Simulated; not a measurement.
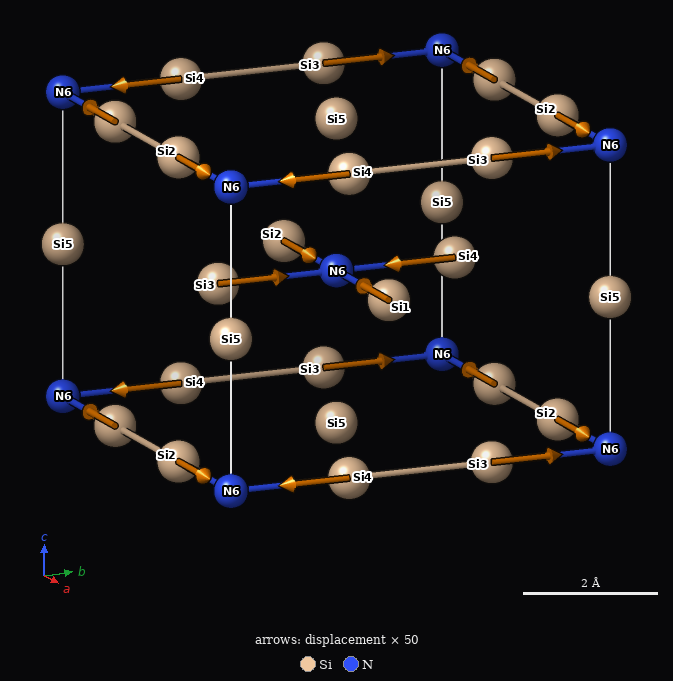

A relaxation of crystalline Si₅N (a generated structure, set up in I4/mmm). The starting structure is drawn; orange arrows show the displacements (the part carried along by the change of the cell is left out), magnified 50 times.

Style: ball-and-stick. Shown: the conventional cell (2 times the calculation's cell), slightly off an axis. Lengths and directions refer to the drawn axes.

Level of theory: DFT PBE, scalar-relativistic, plane waves, PAW.

Input
```yaml
crystal:
  lattice:
    - [-3.1177867542, 3.1177867542, 2.3613284204]
    - [3.1177867542, -3.1177867542, 2.3613284204]
    - [3.1177867542, 3.1177867542, -2.3613284204]
  atoms:
    - { symbol: Si, position: [0.0, 0.3119665886, 0.3119665886] }
    - { symbol: Si, position: [0.0, 0.6880334114, 0.6880334114] }
    - { symbol: Si, position: [0.6880334114, 0.0, 0.6880334114] }
    - { symbol: Si, position: [0.3119665886, 0.0, 0.3119665886] }
    - { symbol: Si, position: [0.5, 0.5, 0.0] }
    - { symbol: "N", position: [0.0, 0.0, 0.0] }
basis:
  ecutwfc: 420
kpoints:
  mp_grid: { grid: [10, 10, 10] }
hamiltonian:
  xc: pbe
scf:
  occupations: { method: gaussian, width: 0.1 }
output:
  forces: true
  stress: true
  eigenvalues: true
  write_density: true
  write_potential: true
  elf: true
  volumetric_format: npy
relax:
  adjacent_minimum: "off"
  f_tol: 0.01
  max_steps: 80
  cell: { stress_tol: 0.05 }
```

Launched with:
```bash
dft run input.yaml --threads 1 --pin off --max-ram 2048MiB --backend cpu --events-out ev --progress --plain --runs-dir out
```

> Which element moves most?

Silicon: up to 0.024 Å, against 0.000 Å for nitrogen.

> Describe the change and its energy.

After 6 accepted moves (11 points after the start) the energy has fallen by 6.1 meV per atom. The largest force component goes from 0.23 to 0.00069 eV/Å. The pressure goes from 0.38 to 0.01 GPa. The line search rejected the trial steps at points 4, 6, 9 of the run, counted from 0. The SCF was repeated twice at an unchanged geometry on a basis and grid sized afresh for the cell, which shifted the energy by 0.1 meV per atom at most. The largest moves relative to the cell, 0.024 Å, are those of Si1, Si2, Si3 and Si4. Si3 goes along +b. N stays in place. The drawn cell changes as follows: a = b 6.236 → 6.358 Å (+2.0 %), c 4.723 → 4.521 Å (−4.3 %); the volume changes by −0.5 %. Some distances before and after: Si1–Si2 2.345 → 2.438 Å, Si1–N6 1.945 → 1.960 Å. The space group stays I4/mmm (No. 139).

Run time: the PBE cell relaxation behind this (6 atoms in its input) took 2.5 min (wall time) on one thread of Arm Neoverse V1, with a peak memory of 0.44 GiB. The host was shared, so the time is rough. The program was a development build.
